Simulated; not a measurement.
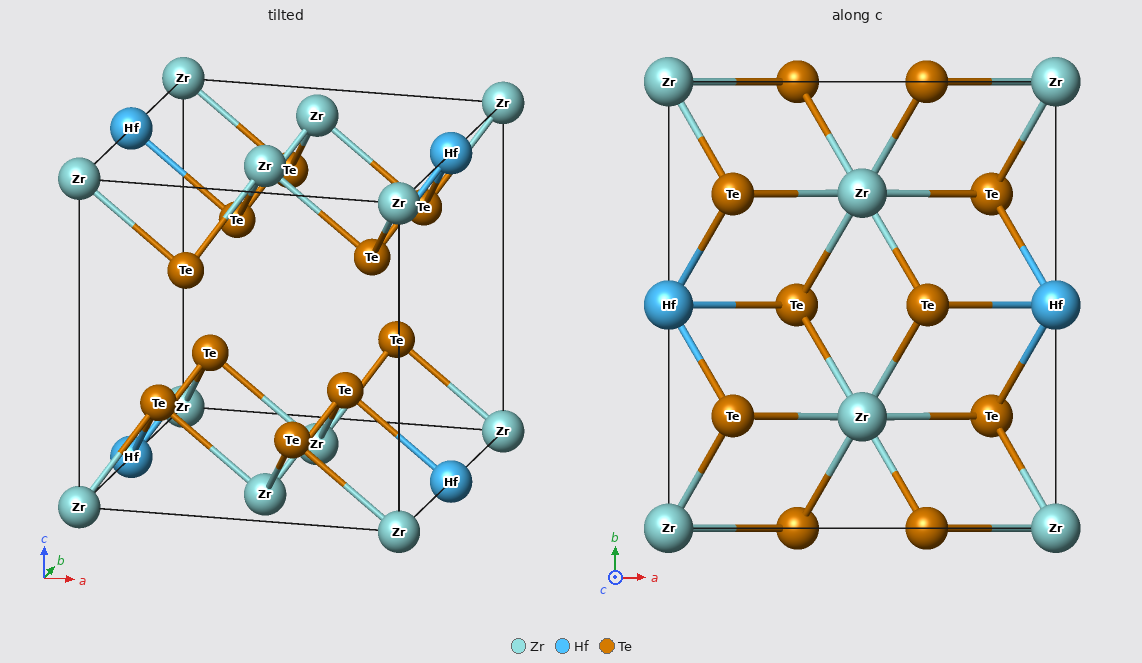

Structure drawing (ball-and-stick), viewed slightly off an axis and along the c axis. The lines enclose the conventional unit cell; boundary atoms appear with their images.

HfZr3Te8, space group P2/m (No. 10), a = 6.889 Å, b = 7.943 Å, c = 7.078 Å, α = 90.00°, β = 90.01°, γ = 90.00°. The starting point was a structure type filled with these elements by a generator (whether the compound takes this form wasn't checked). Earlier steps of the study, as a rule a relaxation of our own, may have changed the cell and positions, so they can lie some per cent off the listed ones. It was run through an electronic-structure code as a DFT input.

This one geometry was computed with an electronic-structure code (DFT, plane waves, PAW) at three levels of theory: PBEsol, r2SCAN and PBE.

Q: Which level gives the highest pressure at this volume, and what does that say about its equilibrium volume?

A: Highest: r2SCAN (0.0 GPa) and PBE (0.0 GPa), which points to the largest equilibrium volume. Lowest, with the smallest volume: PBEsol (-2.6 GPa). Levels within 0.5 GPa of each other can't be told apart.

Q: How does the band gap change with the level of theory?

A: All levels give a metal.

Q: Collect the results in a table.

A:
| level | cutoff (eV) | k-mesh of the run's cell | gap (eV) | pressure (GPa) |
| --- | --- | --- | --- | --- |
| PBEsol | 420 | 6×6×6 | metal | -2.6 |
| r2SCAN | 500 | 6×6×6 | metal | 0.0 |
| PBE | 420 | 6×6×6 | metal | 0.0 |

Gaps are taken on the k-mesh or band path of each run.

Wall-clock times with 12 atoms in the input: PBEsol single point, 6.2 min; PBE single point, 6.5 min; r2SCAN single point, 12 min. They ran on 4 threads of Intel Xeon at 2.5 GHz (Skylake/Cascade Lake). Launch command: `dft run input.yaml --threads 4 --pin off --max-ram 8192MiB --backend cpu --events-out ev --progress --plain --runs-dir out`. The times give a sense of scale, and aren't a controlled comparison. The hosts were shared, and the program was a development build.
